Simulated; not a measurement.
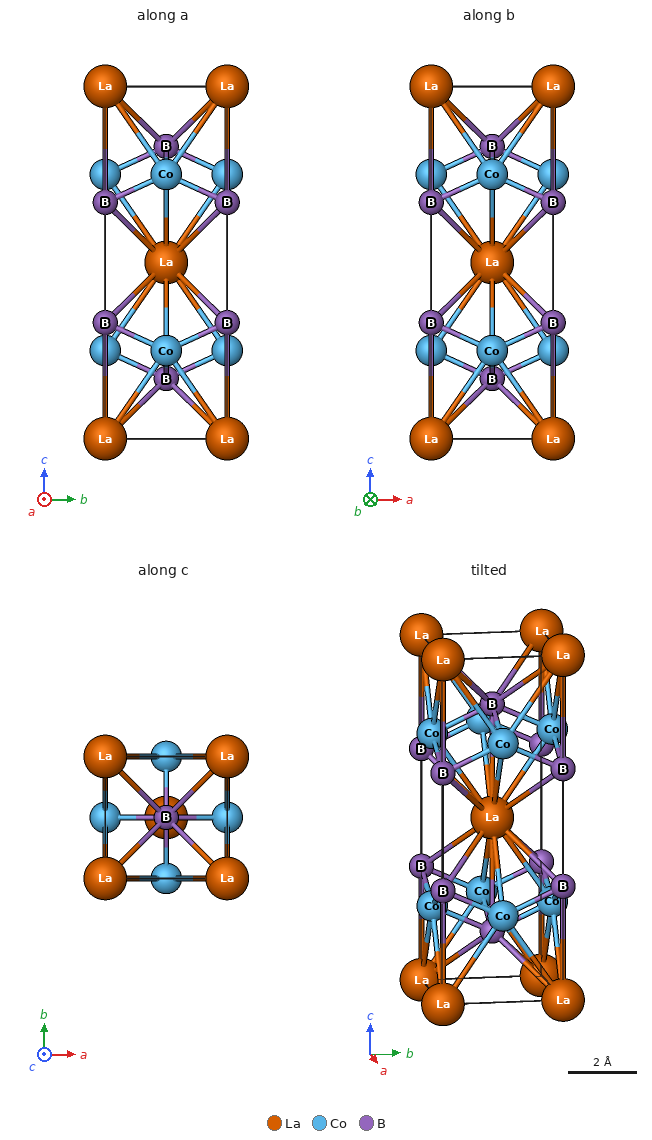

The image is a ball-and-stick drawing of a crystal, viewed along the a axis, along the b axis, along the c axis and slightly off an axis. The conventional unit cell is drawn as a box.

Lattice parameters: a = 3.598 Å, b = 3.598 Å, c = 10.394 Å, α = 90.00°, β = 90.00°, γ = 90.00°.

Reconstruct the structure as a table of Wyckoff sites, with free fractional coordinates to two decimals.

Answer. Space group I4/mmm (No. 139).
```tsv
atom	site	x	y	z
La	2a	0.00	0.00	0.00
Co	4d	0.00	0.50	0.25
B	4e	0.00	0.00	0.33
```

The model was built from a structure type known for this compound. It was relaxed at fixed volume with the program, DFT r2SCAN, scalar-relativistic, plane waves, PAW.

Run time: the r2SCAN fixed-volume relaxation behind this (5 atoms in its input) took 77 s of wall time on 4 threads of Intel Xeon Platinum 8488C (Sapphire Rapids), with a peak memory of 1.1 GiB. The host was shared, and the program was a development build.
